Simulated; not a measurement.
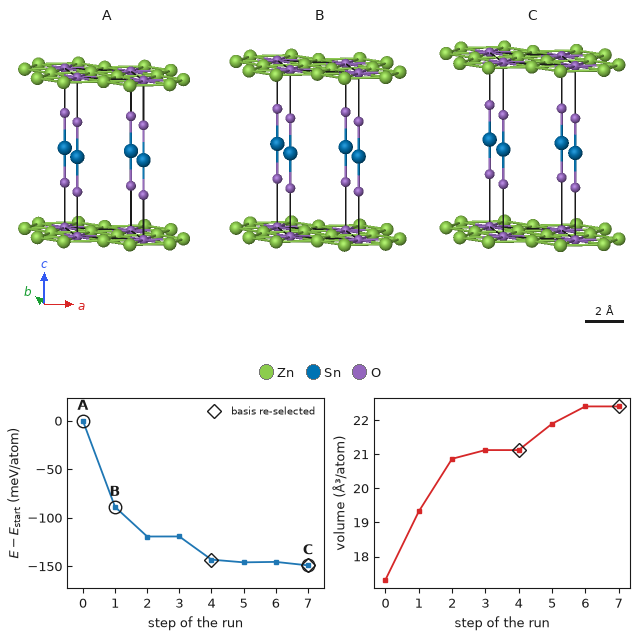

Frames of a relaxation of a crystal of Zn2SnO3 (a generated structure, set up in P6/mmm) (coarse preliminary run), marked on the history of the run. The picture is a ball-and-stick view of the cell of the calculation, seen slightly off an axis.

These are results of an electronic-structure code, DFT PBE, scalar-relativistic, plane waves, PAW, not measurements. (plane-wave cutoff 420 eV; k-point mesh 6 × 6 × 2; occupations gaussian; smearing width 0.1 eV; no spin polarisation; cell and atoms relaxed; force threshold 0.04 eV/Å; at most 70 steps)

Question: Describe the path.

Answer: The largest moves relative to the cell, 0.19 Å, are those of O atoms. Zn and Sn stay in place. The volume changes by +29.4 %, with a = b 3.744 → 4.073 Å (+8.8 %), c 8.556 → 9.358 Å (+9.4 %). Near-neighbour distances that change, for instance: Zn–Zn 2.162 → 2.352 Å, O–Zn 2.162 → 2.352 Å, O–Sn 1.875 → 1.859 Å. The space group stays P6/mmm (No. 191). The energy falls by 149 meV per atom in 5 accepted moves (7 points after the start). Largest force component: 0.049 eV/Å at the start, 0.0086 eV/Å at the end. Pressure: 11.88 GPa at the start and 0.10 GPa at the end. The SCF was repeated twice at an unchanged geometry on a basis and grid sized afresh for the cell, which shifted the energy by 23.9 meV per atom at most. Energy changes below include the shifts from bases selected anew. From step 0 to 1: O atoms move most (0.08 Å), volume +11.6 %, energy −88.8 meV per atom. From step 1 to 7: O atoms move most (0.11 Å), volume +16.0 %, energy −60.2 meV per atom.

Limits of the set-up: without a dispersion correction the spacing of layers or molecules that only dispersion holds together is unreliable.

The PBE cell relaxation behind this (6 atoms in its input) took 45 s of wall time on one thread of Arm Neoverse V1, with a peak memory of 0.41 GiB. Command: `dft run input.yaml --threads 1 --pin off --max-ram 2560MiB --backend cpu --events-out ev --progress --plain --runs-dir out`. The host was shared, and the program was a development build.
